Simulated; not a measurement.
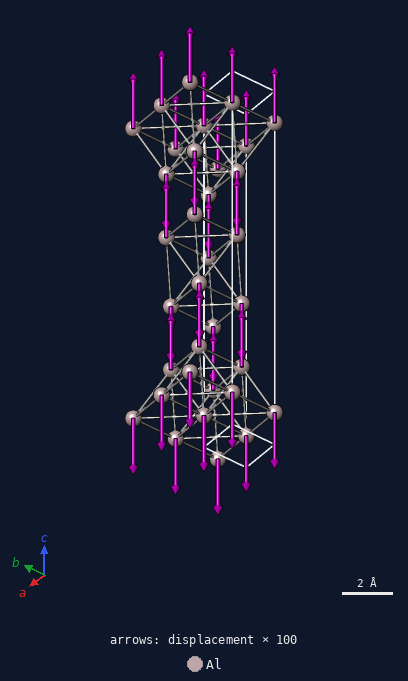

A relaxation of crystalline Al (built on the O_166 type) (coarse preliminary run). The starting structure is drawn; purple arrows show the displacements (the part carried along by the change of the cell is left out), magnified 100 times.

The picture is a ball-and-stick view of the conventional cell (3 times the calculation's cell), repeated 2 × 2 × 1 with one cell outlined, seen from a free direction. Lengths and directions refer to the drawn axes.

Case: O type (R-3m, No. 166).

The calculation used an electronic-structure code, DFT PBE, scalar-relativistic, plane waves, PAW. Settings: plane-wave cutoff 420 eV; k-point mesh 9 × 9 × 9; occupations gaussian; smearing width 0.1 eV; no spin polarisation; cell and atoms relaxed; force threshold 0.04 eV/Å; at most 70 steps.

Q: What happened in the run?

A: The largest moves relative to the cell, 0.024 Å, are those of Al atoms. The volume changes by +0.4 %, with a = b 2.849 → 2.797 Å (−1.8 %), c 15.128 → 15.753 Å (+4.1 %). Some distances before and after: Al–Al 2.853 → 2.957 Å, Al–Al 2.711 → 2.774 Å, Al–Al 2.849 → 2.797 Å. The space group stays R-3m (No. 166). The energy falls by 15.1 meV per atom in 4 accepted moves (6 points after the start). The largest force component goes from 0.16 to 0.0032 eV/Å. The pressure goes from 0.26 to −0.04 GPa. The line search rejected the trial step at point 2 of the run, counted from 0. At 1 point the geometry stayed and the basis and grid were re-selected for the new cell (energy shift of 0.1 meV per atom at most each time).

Cost: the PBE cell relaxation behind this (2 atoms in its input) took 12 s of wall time on one thread (processor not recorded). The program was a development build.
